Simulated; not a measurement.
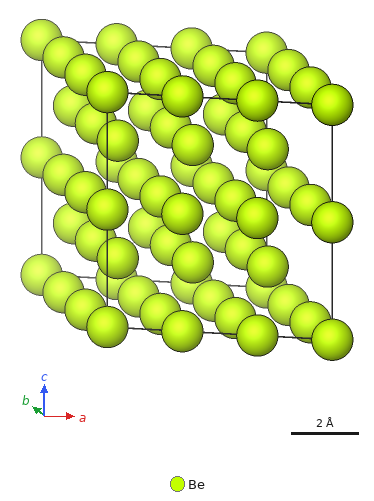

Starting frame of a dynamics run of a 36-atom cell of Be. The cell was cut from the hcp crystal. A spheres-only model of the simulation cell, seen slightly off an axis.

The calculation used DFT PBE-D3(BJ), scalar-relativistic, plane waves, PAW.

The input:
```yaml
crystal:
  lattice:
    - [6.982643, 0.0, 0.0]
    - [-3.491321, 6.047146, 0.0]
    - [0.0, 0.0, 7.294534]
  atoms:
    - { symbol: Be, position: [0.0, 0.0, 0.0] }
    - { symbol: Be, position: [0.1111111, 0.2222222, 0.25] }
    - { symbol: Be, position: [0.0, 0.0, 0.5] }
    - { symbol: Be, position: [0.1111111, 0.2222222, 0.75] }
    - { symbol: Be, position: [0.0, 0.3333333, 0.0] }
    - { symbol: Be, position: [0.1111111, 0.5555556, 0.25] }
    - { symbol: Be, position: [0.0, 0.3333333, 0.5] }
    - { symbol: Be, position: [0.1111111, 0.5555556, 0.75] }
    - { symbol: Be, position: [0.0, 0.6666667, 0.0] }
    - { symbol: Be, position: [0.1111111, 0.8888889, 0.25] }
    - { symbol: Be, position: [0.0, 0.6666667, 0.5] }
    - { symbol: Be, position: [0.1111111, 0.8888889, 0.75] }
    - { symbol: Be, position: [0.3333333, 0.0, 0.0] }
    - { symbol: Be, position: [0.4444444, 0.2222222, 0.25] }
    - { symbol: Be, position: [0.3333333, 0.0, 0.5] }
    - { symbol: Be, position: [0.4444444, 0.2222222, 0.75] }
    - { symbol: Be, position: [0.3333333, 0.3333333, 0.0] }
    - { symbol: Be, position: [0.4444444, 0.5555556, 0.25] }
    - { symbol: Be, position: [0.3333333, 0.3333333, 0.5] }
    - { symbol: Be, position: [0.4444444, 0.5555556, 0.75] }
    - { symbol: Be, position: [0.3333333, 0.6666667, 0.0] }
    - { symbol: Be, position: [0.4444444, 0.8888889, 0.25] }
    - { symbol: Be, position: [0.3333333, 0.6666667, 0.5] }
    - { symbol: Be, position: [0.4444444, 0.8888889, 0.75] }
    - { symbol: Be, position: [0.6666667, 0.0, 0.0] }
    - { symbol: Be, position: [0.7777778, 0.2222222, 0.25] }
    - { symbol: Be, position: [0.6666667, 0.0, 0.5] }
    - { symbol: Be, position: [0.7777778, 0.2222222, 0.75] }
    - { symbol: Be, position: [0.6666667, 0.3333333, 0.0] }
    - { symbol: Be, position: [0.7777778, 0.5555556, 0.25] }
    - { symbol: Be, position: [0.6666667, 0.3333333, 0.5] }
    - { symbol: Be, position: [0.7777778, 0.5555556, 0.75] }
    - { symbol: Be, position: [0.6666667, 0.6666667, 0.0] }
    - { symbol: Be, position: [0.7777778, 0.8888889, 0.25] }
    - { symbol: Be, position: [0.6666667, 0.6666667, 0.5] }
    - { symbol: Be, position: [0.7777778, 0.8888889, 0.75] }
basis:
  ecutwfc: 420.0
kpoints:
  mp_grid: { grid: [2, 2, 2] }
hamiltonian:
  xc: pbe
  dispersion: d3bj
scf:
  occupations: { method: fermi_dirac, width: 0.24 }
  lower_state_search: "off"
md:
  timestep: 0.75
  n_steps: 90
  ensemble: nvt_langevin
  temperature: 2800.0
  initial_velocities: maxwell_boltzmann
  seed: 430677
  friction: 0.02
```

Run as
```bash
dft run input.yaml --threads 1 --pin off --max-ram 3072MiB --backend cpu --events-out ev --progress --plain --runs-dir out
```

Q: What does the trajectory do?

A: The mean temperature in the second half is 2157 K (standard deviation 140 K). The potential energy still changes at the end, so equilibrium isn't shown. The potential energy in the second half lies on average 274 meV per atom above the first frame. Root-mean-square distances from the starting positions over the second half, with the common drift of all atoms taken out: Be 0.32 Å. The run lasts only 68 fs, too short to tell vibration from diffusion.

Along the run (each row but the first and the last is the mean over the interval that it begins):

```json
{"time (fs)": "0.0", "potential energy (meV/atom)": "0.0", "T (K)": "2722"}
{"time (fs)": "6.8", "potential energy (meV/atom)": "179.5", "T (K)": "1512"}
{"time (fs)": "13.5", "potential energy (meV/atom)": "298.8", "T (K)": "1043"}
{"time (fs)": "20.2", "potential energy (meV/atom)": "276.7", "T (K)": "1588"}
{"time (fs)": "27.0", "potential energy (meV/atom)": "232.4", "T (K)": "2059"}
{"time (fs)": "33.8", "potential energy (meV/atom)": "247.6", "T (K)": "1996"}
{"time (fs)": "40.5", "potential energy (meV/atom)": "260.0", "T (K)": "2046"}
{"time (fs)": "47.2", "potential energy (meV/atom)": "253.5", "T (K)": "2197"}
{"time (fs)": "54.0", "potential energy (meV/atom)": "285.4", "T (K)": "2252"}
{"time (fs)": "60.8", "potential energy (meV/atom)": "320.9", "T (K)": "2266"}
{"time (fs)": "67.5", "potential energy (meV/atom)": "319.3", "T (K)": "2385"}
```

The paths of the atoms:

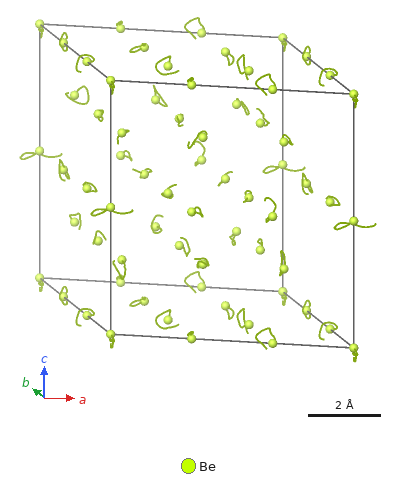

Limits of the set-up: the k-point mesh may be coarse for a cell with partly filled bands.

The run took 13 min on 1 thread of Arm Neoverse V1, on a shared host, peak memory 0.65 GiB.
